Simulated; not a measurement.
System: Na2Se, space group Fm-3m (No. 225), 3 atoms in the cell, antifluorite type, hydrostatic strain +0.5%.

```xyz
3
Lattice="0.0000 3.4080 3.4080 3.4080 0.0000 3.4080 3.4080 3.4080 0.0000" Properties=species:S:1:pos:R:3 pbc="T T T"
Se    0.0000    0.0000    0.0000
Na    1.7040    1.7040    1.7040
Na    5.1120    5.1120    5.1120
```

Level of theory: DFT, PBE, plane waves, PAW, no spin polarisation, 6×6×6 k mesh.

Predict the main features of the density of states.

There is a gap; over the k points computed it is 2.05 eV (direct among those points). The upper group of valence states starts about 1.7 eV under the valence-band top, with a gap beneath it; it holds about 6 electrons a cell. Within the window shown, the tallest peak of the filled states lies 0.3 eV under the valence-band top, at about 5.8 states per eV and cell.

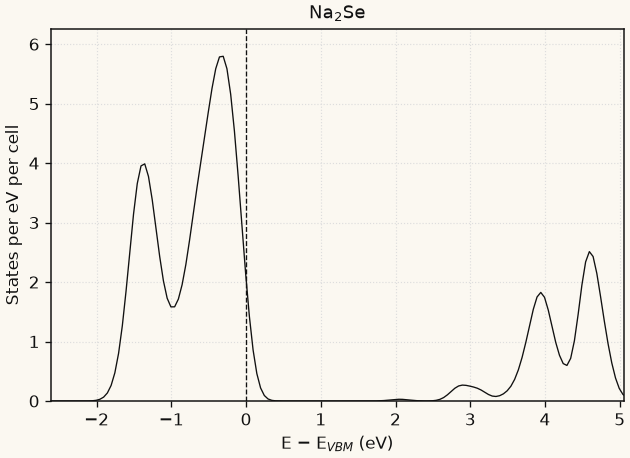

Density of states. Energies are counted from the top of the valence band. The curve is built from the levels of the k mesh with Gaussians 0.3 eV wide, which also blur the band edges.

The PBE single point behind this (3 atoms in its input) took 5.6 s on 2 threads (processor not recorded). The program was a development build.
